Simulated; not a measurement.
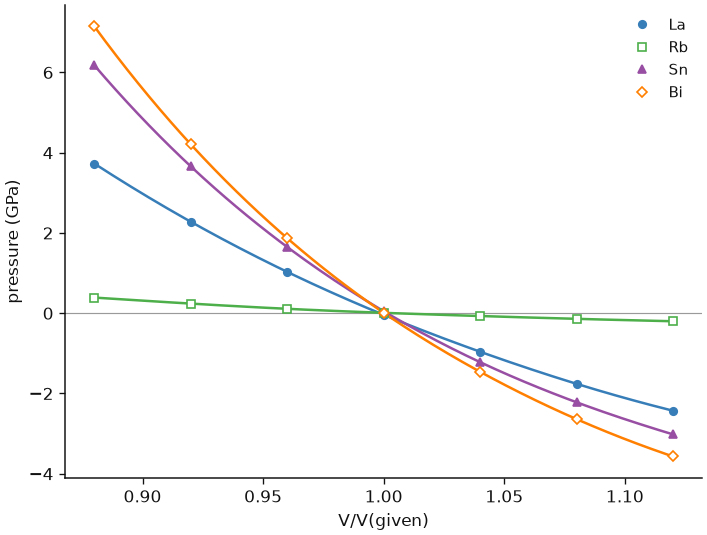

The figure shows the pressure against V/V(given), with one curve for each element, for Bi, La, Rb and Sn (all in space group P6_3/mmc (No. 194)).

Calculation: plane-wave DFT, scalar-relativistic PAW made under PBE with cores redone for the functional, no dispersion; the given relaxed cell is scaled uniformly, energy at zero smearing counts from the unscaled cell, pressure at the given Fermi-Dirac smearing is positive in compression. Level: BLYP, no spin polarisation.

- wave cutoff: 420 eV
- smearing width: 0.1 eV

Settings that differ: La: k mesh 11×11×6; Rb: k mesh 8×8×5; Sn: k mesh 12×12×6; Bi: k mesh 11×11×6; V(given) differs: La 40.62 Å³/atom, Rb 95.68 Å³/atom, Sn 30.66 Å³/atom, Bi 34.29 Å³/atom.

Q: Order the curves by fitted bulk modulus, smallest first.

A: Rb 2.3, La 25.3, Sn 35.6, Bi 41.3 GPa.

Q: For La: what does the pressure do across the range?

A: It falls from 3.73 GPa at V/V(given) 0.88 to −2.43 GPa at 1.12, and changes sign near 1.00.

Q: For Rb: what does the pressure do across the range?

A: It falls from 0.39 GPa at V/V(given) 0.88 to −0.20 GPa at 1.12, and changes sign near 1.00.

Q: For Sn: how does the pressure vary with V/V(given)?

A: It falls from 6.18 GPa at V/V(given) 0.88 to −3.02 GPa at 1.12, and changes sign near 1.00.

Q: For Bi: read off the course of the pressure.

A: It falls from 7.15 GPa at V/V(given) 0.88 to −3.57 GPa at 1.12, and changes sign near 1.00.

Time and hardware: 28 timed runs behind this (BLYP equation of state; inputs of 2 atoms) took 0.94 to 3.1 s of wall time each (median 2 s), on 2 threads of Arm Neoverse V1 or Arm Neoverse V2 (where recorded). Launch command of the longest: `dft run input.yaml --threads 2 --pin off --max-ram 5120MiB --backend cpu --events-out ev --progress --plain --runs-dir out`. Some hosts were shared with other jobs. The program was a development build.
